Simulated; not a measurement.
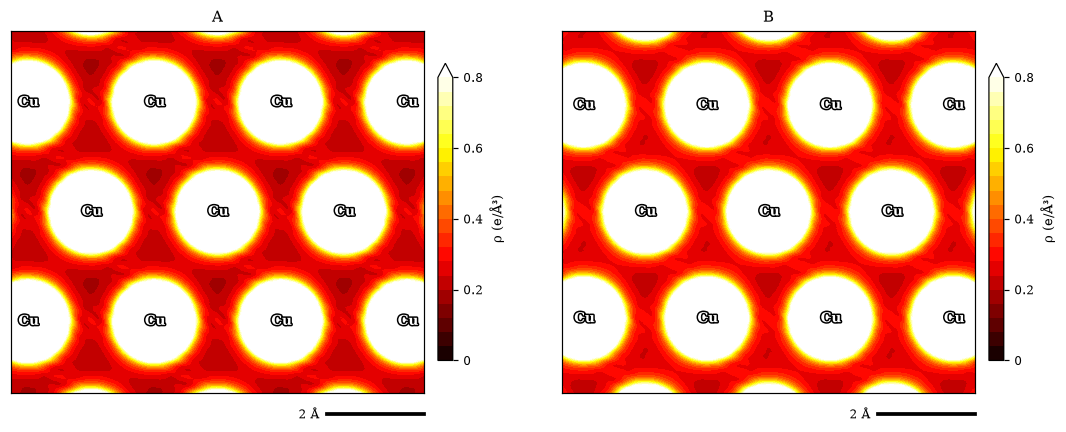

Cu. The valence charge density (pseudo) of two cells that differ in size, on the (001) plane of each (indices in the axes of the calculation cell), at one length scale and on one colour scale; one has 11.5 and the other 12.4 Å³ an atom.

Method: DFT, r2SCAN, plane waves (500 eV) with PAW, scalar-relativistic.

Q: Which panel shows the smaller cell, and what does the compression change?

A: Panel B is the smaller cell, by 7 % in volume. From the larger cell to the smaller, the shortest Cu–Cu contact goes from 2.60 to 2.53 Å, and the density at its midpoint from 0.29 to 0.31 e/Å³.

Run times: of two timed runs behind this, the shorter took 76 s of wall time and the longer 3.5 min, on one thread of Intel Xeon Platinum 8259CL (Skylake/Cascade Lake). Shared hosts; development build.
